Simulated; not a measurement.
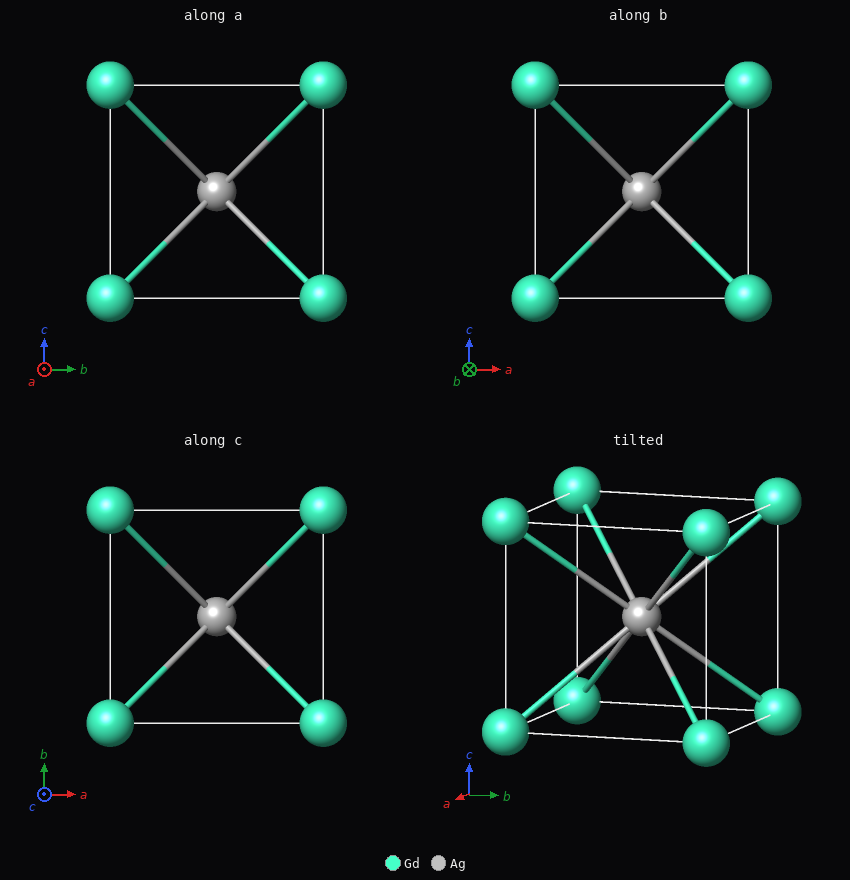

An orthographic ball-and-stick view of the structure, along the a axis, along the b axis, along the c axis and slightly off an axis. The outline marks the conventional unit cell.

Lattice parameters: a = 3.609 Å, b = 3.609 Å, c = 3.609 Å, α = 90.00°, β = 90.00°, γ = 90.00°.

**Give the structure in the form of a table of Wyckoff sites.**

Space group Pm-3m (No. 221).
| atom | site | x | y | z |
| --- | --- | --- | --- | --- |
| Gd | 1a | 0.0000 | 0.0000 | 0.0000 |
| Ag | 1b | 0.5000 | 0.5000 | 0.5000 |

The structure was taken from a structure type filled with these elements by a generator (whether the compound takes this form wasn't checked). The picture shows the end point of a geometry optimisation with DFT PBEsol, scalar-relativistic, plane waves, PAW.

Timing: the PBEsol cell relaxation behind this (2 atoms in its input) took 3.5 s (wall time) on 8 threads of Intel Xeon 6975P-C (Granite Rapids), with a peak memory of 0.49 GiB. The host was shared with other jobs. The program was a development build.
